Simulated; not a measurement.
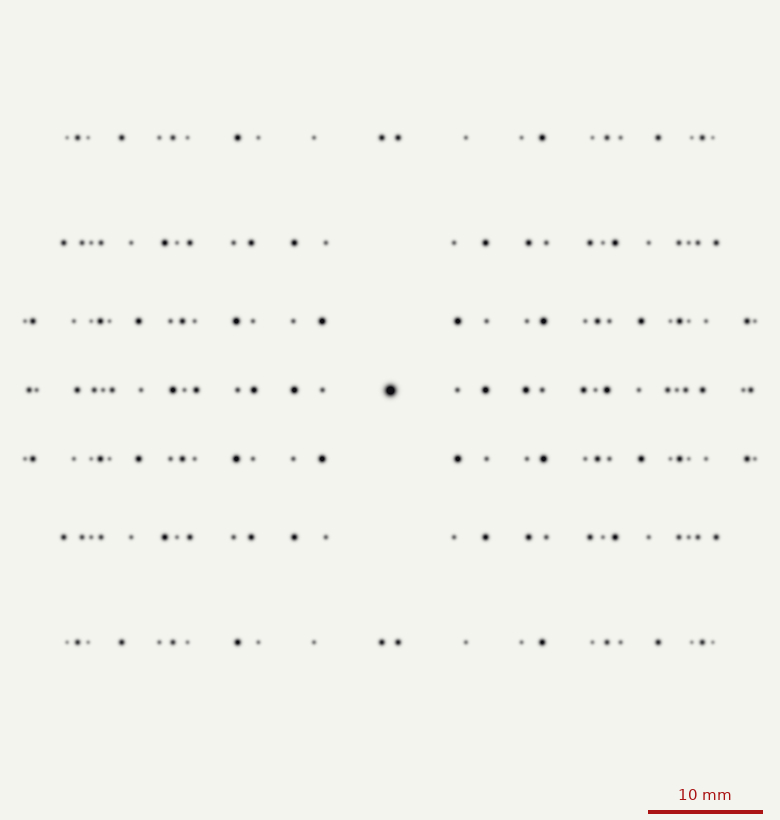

Simulated X-ray rotation photograph: Mo Kα radiation (λ = 0.7107 Å), cylindrical film of radius 30.0 mm unrolled, rotation axis vertical and normal to the beam, kinematic intensities without Lorentz or polarisation factors, the film spanning ±63° about the beam; spots down to d = 0.69 Å.

Measure the layer lines and find the identity period along the axis.

Answer. The first layer line lies 6.1 mm from the equator, so tan ν = 0.203, sin ν = 0.199 and the period is λ/sin ν = 3.57 Å. Further lines follow at 13.0, 22.3 mm.

The crystal is YAu, space group Pm-3m (No. 221), a = 3.571 Å. Structure: the input geometry of an electronic-structure calculation (not necessarily at equilibrium).

About which axis was it rotated?

Answer. About [001] (or an equivalent direction), whose length in the conventional cell is 3.571 Å.

The PBEsol single point behind this (2 atoms in its input) took 1 s on 4 threads (processor not recorded). Launch command: `dft run input.yaml --threads 4 --pin off --max-ram 4096MiB --backend cpu --events-out ev --progress --plain --runs-dir out`. The program was a development build.
